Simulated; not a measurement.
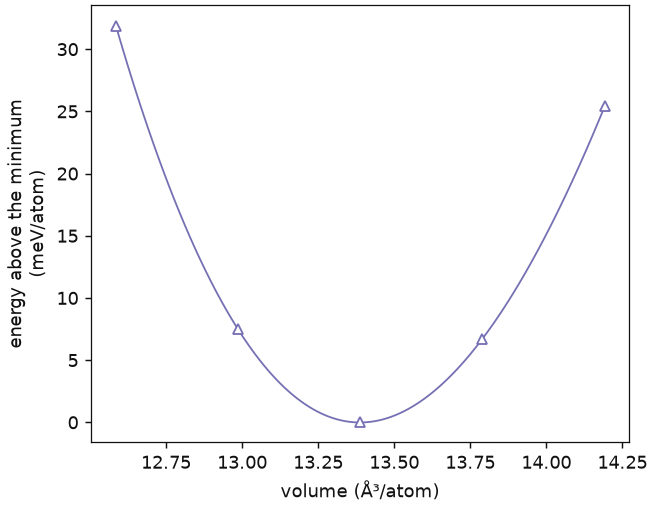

The plot gives the computed energy above the minimum against volume for Fe₂Pt, space group P-3m1 (No. 164) (cell built by us, not taken from a database).

Starting cell:
```cif
data_structure
_symmetry_space_group_name_H-M 'P 1'
_symmetry_Int_Tables_number 1
_cell_length_a 4.1853
_cell_length_b 4.1853
_cell_length_c 2.6475
_cell_angle_alpha 90.000
_cell_angle_beta 90.000
_cell_angle_gamma 120.000
_cell_volume 40.16
loop_
_atom_site_label
_atom_site_type_symbol
_atom_site_fract_x
_atom_site_fract_y
_atom_site_fract_z
_atom_site_occupancy
Fe1 Fe 0.33333 0.66667 0.88567 1
Fe2 Fe 0.66667 0.33333 0.11433 1
Pt1 Pt 0.00000 0.00000 0.50000 1
```

Computed with an electronic-structure code: third-order Birch-Murnaghan fit to density functional energies at scaled volumes of the given relaxed cell, shape and atoms relaxed at each volume (as far as symmetry leaves them free); energies count from the fitted minimum; plane waves with PAW datasets, Γ-centred k mesh. Level: PBE, collinear spin. The state reached is ferromagnetic.

- wave cutoff: 420 eV
- k mesh: 12×12×18
- occupations: Gaussian
- smearing width: 0.1 eV

From this curve and the settings, what does the calculation give for the pressure and largest moment at the same points?

The pressure falls from 13.25 GPa at volume 12.584 Å³/atom to −9.50 GPa at 14.191 Å³/atom, and changes sign near 13.39 Å³/atom. The largest moment rises from 2.63 μB at volume 12.584 Å³/atom to 2.85 μB at 14.191 Å³/atom.

```
volume (Å³/atom)  pressure (GPa)  largest moment (μB)
          12.584           13.25                 2.63
          12.986            6.21                 2.71
          13.388            0.04                 2.76
          13.789           -5.13                 2.81
          14.191           -9.50                 2.85
```

Wall times with 3 atoms in the input, where recorded: PBE cell relaxation, 2.3 min; PBE fixed-volume relaxation (4 runs), 2.3 to 2.8 min each. They ran on one thread of Intel Xeon Platinum 8223CL (Skylake/Cascade Lake) or Intel Xeon Platinum 8488C (Sapphire Rapids). Launch command: `dft run input.yaml --threads 1 --pin off --max-ram 2560MiB --backend cpu --events-out ev --progress --plain --runs-dir out`. Each time covers all that its run computed. The hosts were shared, so the times are rough. The program was a development build.
